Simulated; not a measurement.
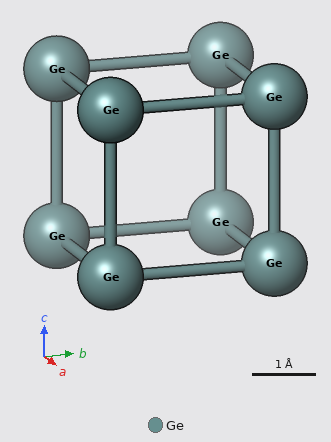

*The starting structure (ball-and-stick view of the cell of the calculation, seen slightly off an axis). An atom can appear more than once, as a periodic image.*

Near neighbours in the periodic cell (some may lie outside the picture): Ge has 6 Ge at 2.74 Å.

Ge: geometry relaxation

The run: geometry relaxation of Ge (Pm-3m, 1 atom in the cell). Method and program: DFT, PBEsol, PAW with the program's default frozen-core files, scalar-relativistic, no spin polarisation.

The structure was built on a prototype by a generator; it need not be a known phase. It belongs to a series of runs on one base structure; here: cell relaxed at zero pressure.

What the program printed
```
Engine: dft, aarch64-unknown-linux-gnu
Pseudopotentials: kind: paw
Pseudopotential: Ge, paw, valence charge 14, recommended cutoff 420 eV (normal), Ge.paw
Functional definition: PBEsol
  exchange = pbesol_x
  correlation = pbesol_c
Crystal: 1 atoms, lattice volume = 20.520 Å³
Basis set: ecut = 420 eV, 389 PW (Γ), exchange–correlation on 40×40×40 points (8 copies of the dense FFT grid, shifted against one another)
Bands: 11, of which v1, the nominal top of the filled ones, is band 7 counted from 1 (6 counted from 0)
Symmetry: 48 space group operations
Space group: Pm-3m (ITA 221), of the structure as read, at distance tolerance 2.7e-5 Å
k-points: 120 of 3375
Non-local potential: Ge, projectors of the file, l = 0: 2, l = 1: 2, l = 2: 3, l = 3: 1
PAW form: soft (Blöchl's): semilocal exchange-correlation on the pseudo side does not see the compensation charge
PAW frozen core: Ge, regenerated for the run's functional, and the local potential with it (the file was generated under x = pbe(κ = 0.804, μ = 0.2195149727645171), c = pbe(β = 0.06672455060314922))
PAW one-centre angular grid: Ge, 590 points (default); XC on 64 Gauss nodes
Initial density: superposition of atomic densities (neutral atoms: chi_scale 0, normalization atom), corrected by the library's trained network
Initial wavefunctions: pseudopotential atomic-orbital guess
Functional: x = pbesol(κ = 0.804, μ = 0.12345679012345678), c = pbesol(β = 0.046)
SCF iter   1: F=—  HF=-4253.287680 eV  |F-HF|=—  |Δ(HF+E_count)|=         —  Δρ=2.24e-3  dr2=7.54e-4  ethr=1.77e-3  ⟨swp⟩=5.2  Hψ=7573  notcnv=0
preconditioner: auto → none  [metal: Δε(μ)=0.011 eV  Ē_g=26.899 eV  σ=0.100 eV  W_gap=0.03  n_scr=6 (ndim 8)  ℏωp=30.7 eV  f_vac=0.000  D(μ)=0.59/eV (n_scr^D=0)  sad-step TF]
SCF iter   2: F=—  HF=-4253.287322 eV  |F-HF|=—  |Δ(HF+E_count)|=   3.58e-4  Δρ=1.36e-3  dr2=3.55e-4  ethr=5.39e-6  ⟨swp⟩=2.3  Hψ=2996  notcnv=0
SCF iter   3: F=—  HF=-4253.287339 eV  |F-HF|=—  |Δ(HF+E_count)|=   1.71e-5  Δρ=2.58e-4  dr2=1.18e-5  ethr=2.54e-6  ⟨swp⟩=1.0  Hψ=1310  notcnv=0
SCF iter   4: F=—  HF=-4253.287341 eV  |F-HF|=—  |Δ(HF+E_count)|=   1.61e-6  Δρ=2.02e-5  dr2=4.14e-8  ethr=8.42e-8  ⟨swp⟩=1.9  Hψ=1500  notcnv=0
iter 5 did not close the SCF: its close was put off for the readings that it lacked (scf_convergence_deferred on its scf_iter line)
SCF iter   5: F=-4253.287341 eV  HF=-4253.287341 eV  |F-HF|=7.69e-9  |Δ(HF+E_count)|=   8.76e-8  Δρ=7.26e-6  dr2=3.70e-9  ethr=2.96e-10  ⟨swp⟩=2.0  Hψ=2159  notcnv=0
SCF iter   6: F=-4253.287341 eV  HF=-4253.287341 eV  |F-HF|=6.22e-10  |Δ(HF+E_count)|=   3.06e-9  Δρ=1.56e-6  dr2=3.11e-10  ethr=2.64e-11  ⟨swp⟩=4.0  Hψ=6003  notcnv=0
SCF 1 converged in 6 iterations: F = -4253.287341 eV  dr2 = 3.11e-10
  greatest PAW one-centre occupation: 0.998 electrons in one spin orbital (limit 2), on the Ge atom at site 0 (counted from 0), in its partial waves of l = 2
relax step   1: F+E_penalty+E_count = -4253.28734096 eV  Δ(F+E_penalty+E_count) = +0.000e0 eV  max|allowed force component| = 0.000e0 eV/Å  Δτ_max = 0.0000 Å  P = -5.124 GPa  Ω = 20.520 Å³  (6 SCF iters, dr2 threshold 1.00e-7 eV, accepted)
Crystal: 1 atoms, lattice volume = 18.647 Å³
Basis set: ecut = 420 eV, 365 PW (Γ), exchange–correlation on 40×40×40 points (8 copies of the dense FFT grid, shifted against one another)
Initial density: handed on by an earlier stage of this run
Initial wavefunctions: those handed on with the density
iter 1 solved again at ethr=6.47e-6 eV; its pass at ethr=3.10e-3 eV (dr2=9.05e-4 eV) is discarded
SCF iter   1: F=—  HF=-4253.313151 eV  |F-HF|=—  |Δ(HF+E_count)|=         —  Δρ=2.79e-3  dr2=9.11e-4  ethr=6.47e-6  ⟨swp⟩=1.0  Hψ=10256  notcnv=0
preconditioner: auto → none  [metal: Δε(μ)=0.013 eV  Ē_g=27.500 eV  σ=0.100 eV  W_gap=0.03  n_scr=6 (ndim 8)  ℏωp=32.2 eV  f_vac=0.000  D(μ)=0.53/eV (n_scr^D=0)]
SCF iter   2: F=—  HF=-4253.313441 eV  |F-HF|=—  |Δ(HF+E_count)|=   2.90e-4  Δρ=1.45e-3  dr2=2.32e-4  ethr=6.47e-6  ⟨swp⟩=1.0  Hψ=1320  notcnv=0
SCF iter   3: F=—  HF=-4253.313555 eV  |F-HF|=—  |Δ(HF+E_count)|=   1.14e-4  Δρ=9.23e-5  dr2=1.17e-6  ethr=1.66e-6  ⟨swp⟩=1.0  Hψ=1320  notcnv=0
SCF iter   4: F=—  HF=-4253.313540 eV  |F-HF|=—  |Δ(HF+E_count)|=   1.52e-5  Δρ=3.54e-5  dr2=8.82e-8  ethr=7.14e-10  ⟨swp⟩=7.2  Hψ=8175  notcnv=0
SCF iter   5: F=-4253.313540 eV  HF=-4253.313540 eV  |F-HF|=8.19e-11  |Δ(HF+E_count)|=   4.85e-9  Δρ=7.69e-7  dr2=7.71e-11  ethr=6.30e-10  ⟨swp⟩=5.0  Hψ=5913  notcnv=0
SCF 2 converged in 5 iterations: F = -4253.313540 eV  dr2 = 7.71e-11
relax step   2: F+E_penalty+E_count = -4253.31353983 eV  Δ(F+E_penalty+E_count) = -2.620e-2 eV  max|allowed force component| = 0.000e0 eV/Å  Δτ_max = 0.0000 Å  P = +1.285 GPa  Ω = 18.647 Å³  energy of the carried Pulay correction = +2.888e-4 eV  (5 SCF iters, dr2 threshold 1.00e-7 eV, accepted)
Crystal: 1 atoms, lattice volume = 18.994 Å³
iter 1 solved again at ethr=2.68e-7 eV; its pass at ethr=3.10e-3 eV (dr2=3.75e-5 eV) is discarded
SCF iter   1: F=—  HF=-4253.314636 eV  |F-HF|=—  |Δ(HF+E_count)|=         —  Δρ=5.62e-4  dr2=3.88e-5  ethr=2.68e-7  ⟨swp⟩=2.0  Hψ=9947  notcnv=0
preconditioner: auto → none  [metal: Δε(μ)=0.036 eV  Ē_g=27.406 eV  σ=0.100 eV  W_gap=0.09  n_scr=6 (ndim 8)  ℏωp=31.9 eV  f_vac=0.000  D(μ)=0.55/eV (n_scr^D=0)]
SCF iter   2: F=—  HF=-4253.314639 eV  |F-HF|=—  |Δ(HF+E_count)|=   3.50e-6  Δρ=2.92e-4  dr2=1.00e-5  ethr=2.68e-7  ⟨swp⟩=1.0  Hψ=1320  notcnv=0
SCF iter   3: F=—  HF=-4253.314644 eV  |F-HF|=—  |Δ(HF+E_count)|=   5.23e-6  Δρ=2.40e-5  dr2=7.90e-8  ethr=7.14e-10  ⟨swp⟩=6.1  Hψ=6767  notcnv=0
SCF iter   4: F=-4253.314644 eV  HF=-4253.314644 eV  |F-HF|=3.94e-10  |Δ(HF+E_count)|=   1.57e-7  Δρ=5.70e-6  dr2=2.56e-9  ethr=5.64e-10  ⟨swp⟩=7.0  Hψ=6645  notcnv=0
SCF 3 converged in 4 iterations: F = -4253.314644 eV  dr2 = 2.56e-9
relax step   3: F+E_penalty+E_count = -4253.31464427 eV  Δ(F+E_penalty+E_count) = -1.104e-3 eV  max|allowed force component| = 0.000e0 eV/Å  Δτ_max = 0.0000 Å  P = -0.190 GPa  Ω = 18.994 Å³  energy of the carried Pulay correction = +2.331e-4 eV  (4 SCF iters, dr2 threshold 1.00e-7 eV, accepted)
Crystal: 1 atoms, lattice volume = 18.949 Å³
iter 1 solved again at ethr=4.66e-9 eV; its pass at ethr=3.10e-3 eV (dr2=6.53e-7 eV) is discarded
SCF iter   1: F=—  HF=-4253.314689 eV  |F-HF|=—  |Δ(HF+E_count)|=         —  Δρ=7.32e-5  dr2=6.77e-7  ethr=4.66e-9  ⟨swp⟩=2.0  Hψ=9649  notcnv=0
preconditioner: auto → none  [metal: Δε(μ)=0.034 eV  Ē_g=27.416 eV  σ=0.100 eV  W_gap=0.08  n_scr=6 (ndim 8)  ℏωp=31.9 eV  f_vac=0.000  D(μ)=0.54/eV (n_scr^D=0)]
SCF iter   2: F=—  HF=-4253.314679 eV  |F-HF|=—  |Δ(HF+E_count)|=   1.02e-5  Δρ=3.76e-5  dr2=1.72e-7  ethr=4.66e-9  ⟨swp⟩=1.0  Hψ=1320  notcnv=0
SCF iter   3: F=-4253.314679 eV  HF=-4253.314679 eV  |F-HF|=3.40e-9  |Δ(HF+E_count)|=   8.07e-8  Δρ=2.23e-6  dr2=7.67e-10  ethr=6.44e-10  ⟨swp⟩=6.3  Hψ=5472  notcnv=0
SCF 4 converged in 3 iterations: F = -4253.314679 eV  dr2 = 7.67e-10
relax step   4: F+E_penalty+E_count = -4253.31467927 eV  Δ(F+E_penalty+E_count) = -3.501e-5 eV  max|allowed force component| = 0.000e0 eV/Å  Δτ_max = 0.0000 Å  P = -0.006 GPa  Ω = 18.949 Å³  energy of the carried Pulay correction = +2.403e-4 eV  (3 SCF iters, dr2 threshold 9.01e-8 eV, accepted)
Basis set: ecut = 420 eV, 365 PW (Γ), exchange–correlation on 36×36×36 points (8 copies of the dense FFT grid, shifted against one another)
Initial wavefunctions: pseudopotential atomic-orbital guess (no wavefunctions were taken with the density)
iter 1 solved again at ethr=1.80e-8 eV; its pass at ethr=3.10e-3 eV (dr2=2.52e-6 eV) is discarded
SCF iter   1: F=—  HF=-4253.314357 eV  |F-HF|=—  |Δ(HF+E_count)|=         —  Δρ=4.14e-5  dr2=9.52e-8  ethr=1.80e-8  ⟨swp⟩=2.9  Hψ=10685  notcnv=0
preconditioner: auto → none  [metal: Δε(μ)=0.034 eV  Ē_g=27.417 eV  σ=0.100 eV  W_gap=0.08  n_scr=6 (ndim 8)  ℏωp=31.9 eV  f_vac=0.000  D(μ)=0.54/eV (n_scr^D=0)]
SCF iter   2: F=—  HF=-4253.314390 eV  |F-HF|=—  |Δ(HF+E_count)|=   3.30e-5  Δρ=4.22e-5  dr2=1.53e-7  ethr=6.80e-10  ⟨swp⟩=2.0  Hψ=2154  notcnv=0
SCF iter   3: F=—  HF=-4253.314390 eV  |F-HF|=—  |Δ(HF+E_count)|=   2.72e-8  Δρ=7.80e-6  dr2=3.30e-9  ethr=6.80e-10  ⟨swp⟩=2.7  Hψ=2077  notcnv=0
SCF iter   4: F=—  HF=-4253.314390 eV  |F-HF|=—  |Δ(HF+E_count)|=  9.09e-10  Δρ=1.56e-6  dr2=2.18e-10  ethr=2.35e-11  ⟨swp⟩=2.0  Hψ=2143  notcnv=0
SCF iter   5: F=-4253.314390 eV  HF=-4253.314390 eV  |F-HF|=9.09e-13  |Δ(HF+E_count)|=  2.18e-11  Δρ=5.50e-8  dr2=3.71e-13  ethr=1.00e-12  ⟨swp⟩=3.5  Hψ=5098  notcnv=0
SCF 5 converged in 5 iterations: F = -4253.314390 eV  dr2 = 3.71e-13
relax step   5: F+E_penalty+E_count = -4253.31439026 eV  Δ(F+E_penalty+E_count) = +2.890e-4 eV  max|allowed force component| = 0.000e0 eV/Å  Δτ_max = 0.0000 Å  P = +0.006 GPa  Ω = 18.949 Å³  stress off target by 6.25e-3 GPa  SCF on the basis re-selected at this cell (its energy is not comparable with the rows above)  (5 SCF iters)
```

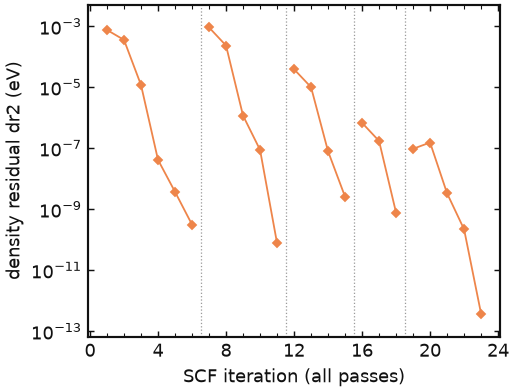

*Convergence of the self-consistent field: density residual dr2 against the SCF iteration. The dotted lines part the SCF passes of the relaxation: geometry steps, rejected trials and re-solves on a re-selected basis.*

The 5 passes take 3 to 6 iterations each, 23 in all.

```
basis re-selected at this cell: Δ(F+E_penalty+E_count) = +2.890e-4 eV, ΔP = +0.012 GPa vs the last step (what re-selecting the basis moved, of the pressure what is left beyond the Pulay correction that the steps carried, after the strain that the cell walked since its last selection, with what the two solves' SCF thresholds leave and, on support functions, any second-order correction that the steps lacked; it is no measure of the basis error at this ecutwfc). The dense FFT grid was sized anew with the basis: this SCF ran on 18×18×18 points, the steps before it on 20×20×20, so part of this shift can come from that change (see relax.cell in the input reference). This SCF's stress stands 6.25e-3 GPa from its target on what of the cell is left free (relax.cell.stress_tol is 5.00e-2 GPa) and its largest allowed force component is 0.00e0 eV/Å (relax.f_tol is 5.00e-3 eV/Å): within both
SCF converged after 5 iterations
Free energy (F): -4253.314390 eV
Harris-Foulkes:  -4253.314390 eV  (|F-HF|=9.09e-13)
Internal energy: -4253.297289 eV  (E = F + TS)
E sigma→0 (E₀):  -4253.305840 eV
Entropy (-TS):   -0.017101 eV (-17.101 meV/atom)
Fermi energy:    10.551783 eV
--- Per-component energies (eV) ---
  E_band       = -118.111308
  E_kinetic    = 111.199036
  E_local      = -2186.055562  (includes V_loc(G=0)·N_el)
  E_nonlocal   = 418.301875
  E_hartree    = 956.555918
  E_xc         = -75.214936
  E_vxc        = -64.995964  (∫ρ·V_xc dr)
  E_paw        = -1977.168918  (= ΣΔE_a)
  E_vpaw       = -309.672817  (= ΣTr[D̂ρ^β])
  E_aug_tail   = 0.000300  (compensation charges beyond the density's cutoff)
  E_ewald      = -1501.832938
  E_core_change = 0.917936  (= ΣΔE_core)
  E_smearing   = -0.017101  (= −TS)
  E_closure    = -0.000000  (closes the sum)
  Σ components = -4253.314390   (vs F -4253.314390, Δ=0.00e0)
--- Forces (eV/Å), atoms counted from 1 ---
  atom   1  Ge    -0.00000000    -0.00000000    -0.00000000
  max |Σ_I F_I| component: 3.49e-32 eV/Å
--- Stress (GPa, compression-positive) ---
        0.006253      -0.000000      -0.000000
       -0.000000       0.006253       0.000000
       -0.000000       0.000000       0.006253
  P = ⅓ Tr σ = 0.0063 GPa (0.063 kbar)
--- Band table (eV; the first three rows and the last of 120) ---
  k-point 0: bands = ["-14.1004", "-14.1004", "-13.8189", "-13.8189", "-13.8189", "-2.5572", "17.4271", "17.4271", "17.4271", "20.7558", "20.7558"]
  k-point 1: bands = ["-14.0998", "-14.0910", "-13.8222", "-13.8222", "-13.8187", "-2.4666", "16.0640", "17.5152", "17.5152", "20.8350", "21.7777"]
  k-point 2: bands = ["-14.0978", "-14.0643", "-13.8312", "-13.8312", "-13.8179", "-2.1953", "13.8351", "17.7757", "17.7757", "21.0725", "22.6392"]
  k-point 119: bands = ["-13.9825", "-13.9822", "-13.9822", "-13.7340", "-13.7340", "9.4436", "10.9252", "10.9252", "11.7977", "17.3877", "17.6158"]
--- Relaxed structure (4 steps of the walk, 4 accepted, 1 SCFs on fresh bases) ---
  F+E_penalty+E_count = -4253.31439026 eV   max|allowed force component| = 0.000e0 eV/Å   (the final SCF, on the basis selected at the relaxed cell)
  cell:  # Å, volume = 18.9489 Å³
    - [2.6660060020607017, 5.135813185032629e-34, -2.5679065925163143e-34]
    - [5.135813185032629e-34, 2.6660060020607017, 0.0]
    - [-2.5679065925163143e-34, 0.0, 2.6660060020607017]
  atoms:
    - { symbol: Ge, position: [0.0, 0.0, 0.0] }
```

File rho_z.tsv
```
# z_ang	rho[e/angstrom^3]
# format = dft-planar-average/11
# lattice	2.666006002	0.000000000	-0.000000000
# lattice	0.000000000	2.666006002	0.000000000
# lattice	-0.000000000	0.000000000	2.666006002
# sites	1
# site	32	0.000000000	0.000000000	0.000000000
0.000000	2.651231e0
0.148111	2.165658e0
0.296223	1.268302e0
0.444334	6.611055e-1
0.592446	3.868470e-1
0.740557	2.652869e-1
0.888669	2.007392e-1
1.036780	1.641545e-1
1.184892	1.432322e-1
1.333003	1.370630e-1
1.481114	1.432322e-1
1.629226	1.641545e-1
1.777337	2.007392e-1
1.925449	2.652869e-1
2.073560	3.868470e-1
2.221672	6.611055e-1
2.369783	1.268302e0
2.517895	2.165658e0
```

Trajectory as extended XYZ (Å, eV, eV/Å), 5 frames, from step=1 to step=5
```
1
Lattice="2.7377 0.0000 0.0000 0.0000 2.7377 0.0000 0.0000 0.0000 2.7377" Properties=species:S:1:pos:R:3:forces:R:3 step=1 energy=-4253.28734 pressure_GPa=-5.12
Ge    0.0000    0.0000    0.0000    0.0000   0.0000   0.0000
1
Lattice="2.6518 0.0000 0.0000 0.0000 2.6518 0.0000 0.0000 0.0000 2.6518" Properties=species:S:1:pos:R:3:forces:R:3 step=2 energy=-4253.31354 pressure_GPa=1.29
Ge    0.0000    0.0000    0.0000    0.0000   0.0000   0.0000
1
Lattice="2.6681 0.0000 0.0000 0.0000 2.6681 0.0000 0.0000 0.0000 2.6681" Properties=species:S:1:pos:R:3:forces:R:3 step=3 energy=-4253.31464 pressure_GPa=-0.19
Ge    0.0000    0.0000    0.0000    0.0000   0.0000   0.0000
1
Lattice="2.6660 0.0000 0.0000 0.0000 2.6660 0.0000 0.0000 0.0000 2.6660" Properties=species:S:1:pos:R:3:forces:R:3 step=4 energy=-4253.31468 pressure_GPa=-0.01
Ge    0.0000    0.0000    0.0000    0.0000   0.0000   0.0000
1
Lattice="2.6660 0.0000 0.0000 0.0000 2.6660 0.0000 0.0000 0.0000 2.6660" Properties=species:S:1:pos:R:3:forces:R:3 step=5 energy=-4253.31439 pressure_GPa=0.01
Ge    0.0000    0.0000    0.0000    0.0000   0.0000   0.0000
```

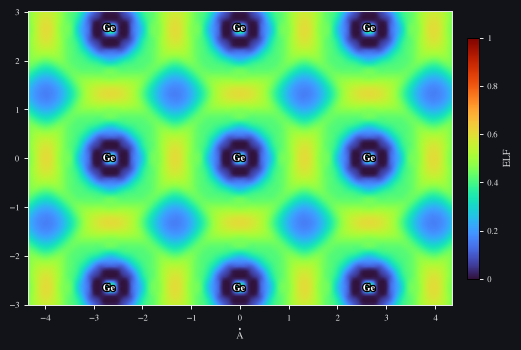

*Electron localisation function on the (100) plane of the conventional cell.*

Ge–Ge (2.67 Å): the ELF peaks at about 0.60 between the atoms. In a PAW calculation such maps are meaningful between the atoms, not at the nuclei.

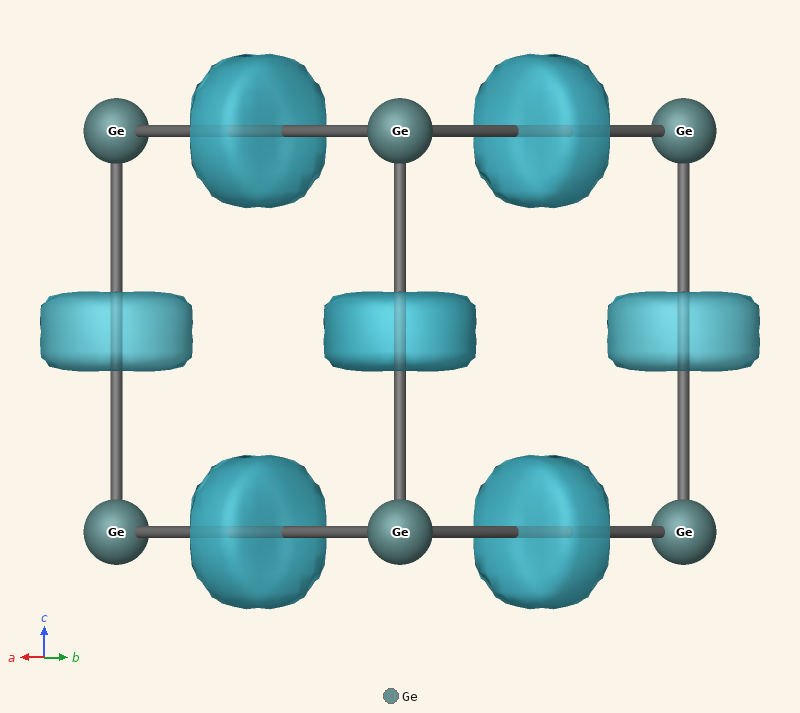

*Isosurface of the electron localisation function at 0.5 (cyan), seen along [110]. Only the valence region is drawn (cores and ρ < 0.01 e/Å³ removed). Sticks mark near contacts. The outline is the cell set on symmetry axes.*

The ELF exceeds this value in three regions between bonded Ge–Ge atoms (shared pairs), counted in one cell of 1 atoms. Profiles from the grid: Ge–Ge (2.67 Å): the ELF peaks at about 0.60 between the atoms.

This output came from the following input.

Input
```yaml
crystal:
  lattice:
    - [2.7377415812, 0.0, 0.0]
    - [0.0, 2.7377415812, 0.0]
    - [0.0, 0.0, 2.7377415812]
  atoms:
    - { symbol: Ge, position: [0.0, 0.0, 0.0] }
kpoints:
  mp_grid: { grid: [15, 15, 15] }
scf:
  occupations: { method: fermi_dirac, width: 0.1 }
hamiltonian:
  xc: pbesol
  pseudopotentials: { kind: paw }
output:
  forces: true
  stress: true
  write_density: true
  write_potential: true
  elf: true
  volumetric_format: npy
relax:
  f_tol: 0.005
  max_steps: 40
  cell: {}
```

Run as:
```bash
dft run input.yaml --threads 1 --pin off --max-ram 2048MiB --backend cpu --events-out ev --progress --plain --runs-dir out
```

Summary

```json
{"quantity": "outcome", "value": "converged"}
{"quantity": "space group (tolerance 0.01 Å)", "value": "Pm-3m (221)"}
{"quantity": "electrons treated", "value": "14"}
{"quantity": "free energy", "value": "−4253.3144 eV"}
{"quantity": "Fermi energy", "value": "10.552 eV"}
{"quantity": "pressure", "value": "0.01 GPa"}
{"quantity": "final volume", "value": "18.95 Å³"}
{"quantity": "largest force (length of the vector) at the end", "value": "under 0.001 eV/Å"}
{"quantity": "final cell", "value": "a = 2.666 Å, b = 2.666 Å, c = 2.666 Å, α = 90.00°, β = 90.00°, γ = 90.00°"}
{"quantity": "hardware", "value": "1 thread of Arm Neoverse V2, 112 GiB of memory available, shared host"}
{"quantity": "wall time", "value": "7 s"}
{"quantity": "peak memory", "value": "0.3 GiB"}
```
